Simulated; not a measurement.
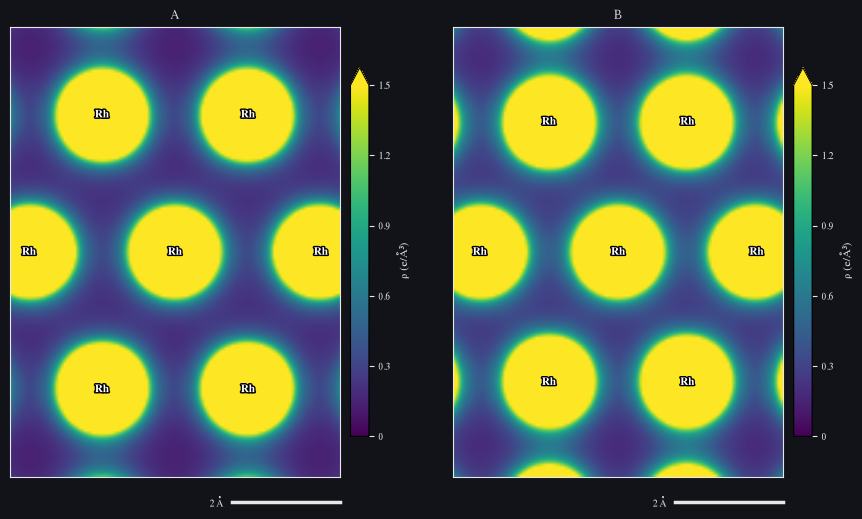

Rh. The valence pseudo-density of two cells that differ in size, on the (110) plane of each (indices in the axes of the calculation cell), at one length scale and on one colour scale: A has 15.2 Å³ an atom and B 13.0.

Theory: DFT, r2SCAN, plane waves (500 eV) with PAW, scalar-relativistic.

In a PAW calculation such maps are meaningful between the atoms, not at the nuclei.

> What does the compression do to the bonding and the properties?

From the larger cell to the smaller, one Rh–Rh contact goes from 2.71 to 2.57 Å, and the density at its midpoint from 0.32 to 0.46 e/Å³; the pressure goes from −16 to 27 GPa.

Of two timed runs behind this (r2SCAN equation of state), the shorter needed 25 s of wall time and the longer 33 s, on one thread of Intel Xeon Platinum 8259CL (Skylake/Cascade Lake). Shared hosts; development build.
